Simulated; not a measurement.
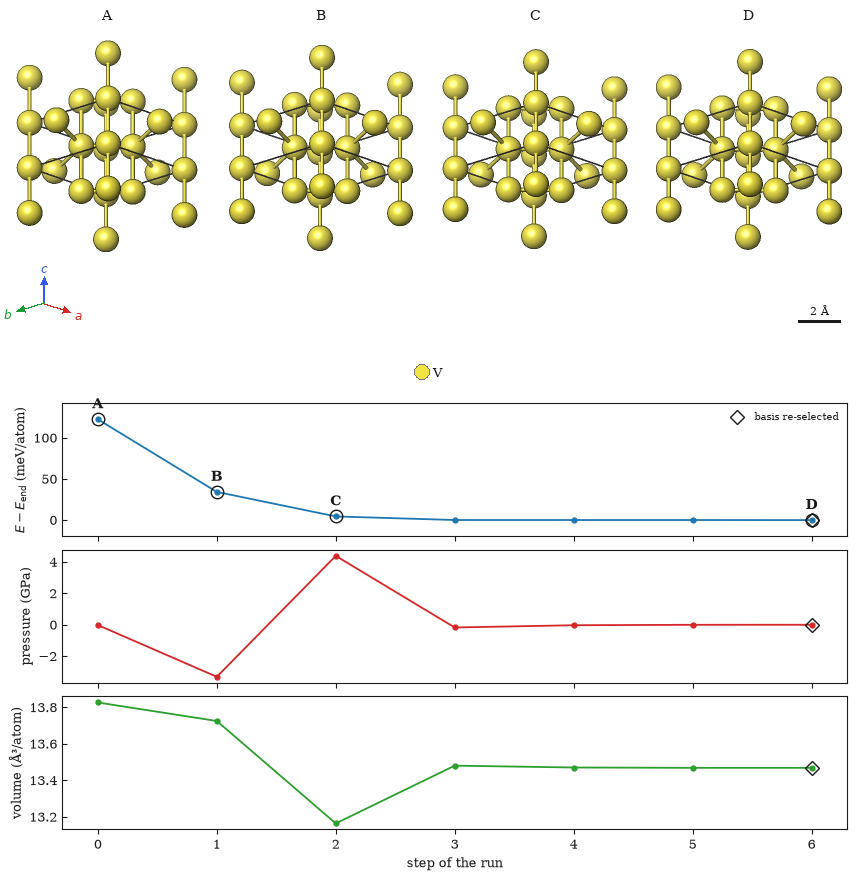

Frames of a relaxation of solid V (a generated structure, set up in P6/mmm), marked on the history of the run. The picture is a ball-and-stick view of the cell of the calculation, seen from a free direction.

Phase: omega (AlB2-type).

The calculation used an electronic-structure code, DFT, r2SCAN, plane waves (500 eV) with PAW, scalar-relativistic. Set-up: plane-wave cutoff 500 eV; k-point mesh 9 × 9 × 12; occupations fermi dirac; smearing width 0.05 eV; collinear spin; cell and atoms relaxed; force threshold 0.01 eV/Å; at most 60 steps.

Question: What happens along the run?

Answer: The atoms keep their places relative to the cell (all moves are under 0.005 Å). Cell: a = b 4.275 → 4.436 Å (+3.8 %), c 2.621 → 2.371 Å (−9.5 %). Volume −2.6 %. Near-neighbour distances that change, for instance: V–V 2.621 → 2.371 Å, V–V 2.468 → 2.561 Å, V–V 2.794 → 2.822 Å. The space group stays P6/mmm (No. 191). Over 5 accepted moves (6 points after the start) the energy falls by 122 meV per atom. All forces vanish by symmetry, so only the cell relaxes. Pressure: −0.02 GPa at the start and 0.00 GPa at the end. The SCF was repeated once at an unchanged geometry on a basis and grid sized afresh for the cell, which shifted the energy by 0.1 meV per atom at most. The program noted that the starting moments weren't kept. The run took 2.2 min on 2 threads of Arm Neoverse V2, with other jobs on the host, peak memory 0.55 GiB. Energy changes below include the shifts from bases selected anew. From step 0 to 1: volume −0.7 %, energy −88.2 meV per atom. From step 1 to 2: volume −4.1 %, energy −29.8 meV per atom. From step 2 to 6: volume +2.3 %, energy −4.4 meV per atom.
